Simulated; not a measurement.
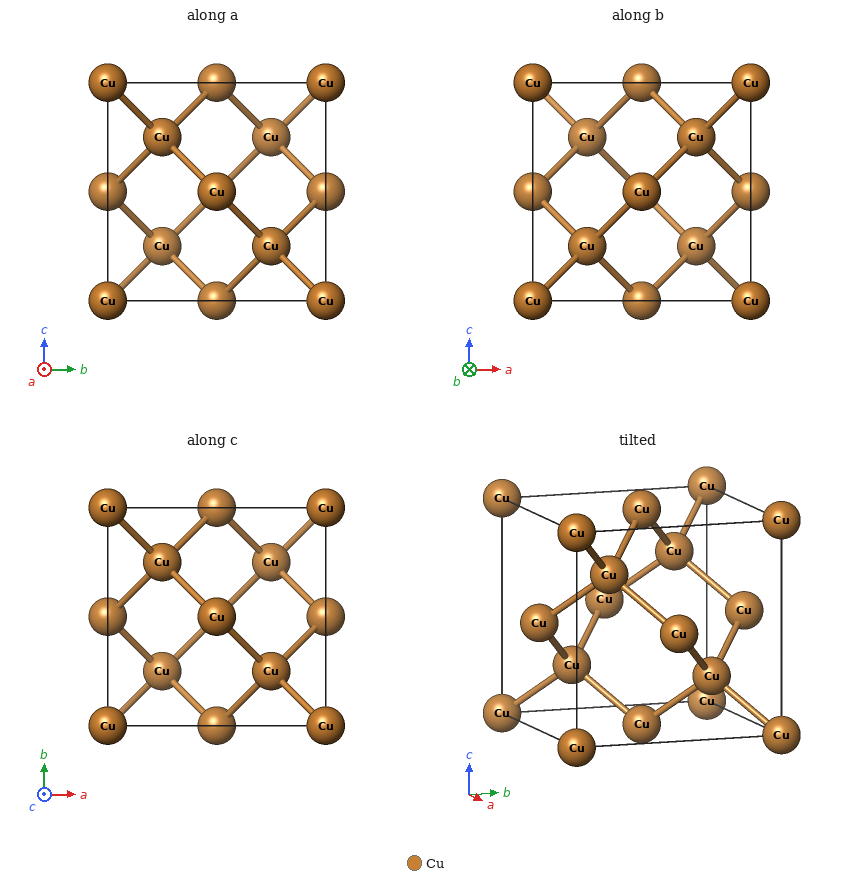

The figure gives a ball-and-stick picture of the atoms, viewed along the a axis, along the b axis, along the c axis and slightly off an axis. The frame is the conventional unit cell; atoms at its boundary are shown with their periodic copies.

Lattice parameters: a = 5.4181 Å, b = 5.4181 Å, c = 5.4181 Å, α = 90.000°, β = 90.000°, γ = 90.000°.

### Write down what is shown as a CIF with its space group and independent sites.

```cif
data_structure
_symmetry_space_group_name_H-M 'F d -3 m :1'
_symmetry_Int_Tables_number 227
_cell_length_a 5.4181
_cell_length_b 5.4181
_cell_length_c 5.4181
_cell_angle_alpha 90.000
_cell_angle_beta 90.000
_cell_angle_gamma 90.000
_cell_volume 159.05
loop_
_atom_site_label
_atom_site_type_symbol
_atom_site_symmetry_multiplicity
_atom_site_Wyckoff_symbol
_atom_site_fract_x
_atom_site_fract_y
_atom_site_fract_z
_atom_site_occupancy
Cu1 Cu 8 a 0.2500 0.7500 0.7500 1
```

The initial geometry was a structure type filled with this element by a generator (whether the element takes this form wasn't checked). The picture shows the end point of a geometry optimisation with DFT, revPBE, plane waves (420 eV) with PAW, scalar-relativistic.

Time and hardware: the revPBE relaxation behind this (2 atoms in its input) took 9.9 s (wall time) on 2 threads of Arm Neoverse V2. The host was shared, and the program was a development build.
